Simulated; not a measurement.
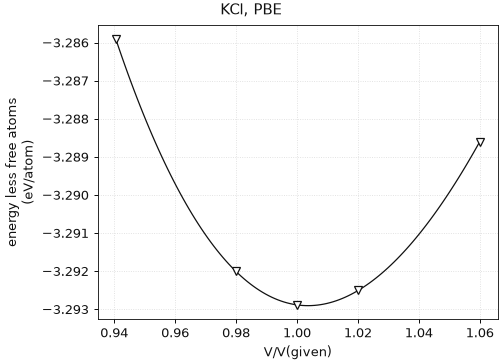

The plot gives the computed energy less free atoms against V/V(given) for KCl, space group F-43m (No. 216) (cell built by us, not taken from a database).

Starting cell:
```cif
data_structure
_symmetry_space_group_name_H-M 'P 1'
_symmetry_Int_Tables_number 1
_cell_length_a 4.9927
_cell_length_b 4.9927
_cell_length_c 4.9927
_cell_angle_alpha 60.000
_cell_angle_beta 60.000
_cell_angle_gamma 60.000
_cell_volume 88.00
loop_
_atom_site_label
_atom_site_type_symbol
_atom_site_fract_x
_atom_site_fract_y
_atom_site_fract_z
_atom_site_occupancy
K1 K 0.00000 0.00000 0.00000 1
Cl1 Cl 0.25000 0.25000 0.25000 1
```

Method: periodic Kohn-Sham DFT of a crystal at fixed atoms, scaled to the stated factor times the given cell; pressure positive in compression, energy less spherical unpolarised free atoms. Level: PBE.

method all-electron LAPW; relativity scalar; k mesh 11×11×11; occupations Fermi–Dirac; smearing width 0.03 eV; basis error target 0.25 (meV/atom); nucleus Gaussian.

V(given) is 44.00 Å³/atom.

From this curve and the settings, what does the calculation give for the pressure at the same points?

The pressure falls from 0.846 GPa at V/V(given) 0.941 to −0.530 GPa at 1.060, and changes sign near 1.004.

| V/V(given) | pressure (GPa) |
| --- | --- |
| 0.941 | 0.846 |
| 0.980 | 0.286 |
| 1.000 | 0.047 |
| 1.020 | −0.167 |
| 1.060 | −0.530 |

Time and hardware: 5 timed runs behind this (inputs of 2 atoms) took 19 to 28 s of wall time each (median 20 s), on one thread (processor not recorded). The program was a development build.
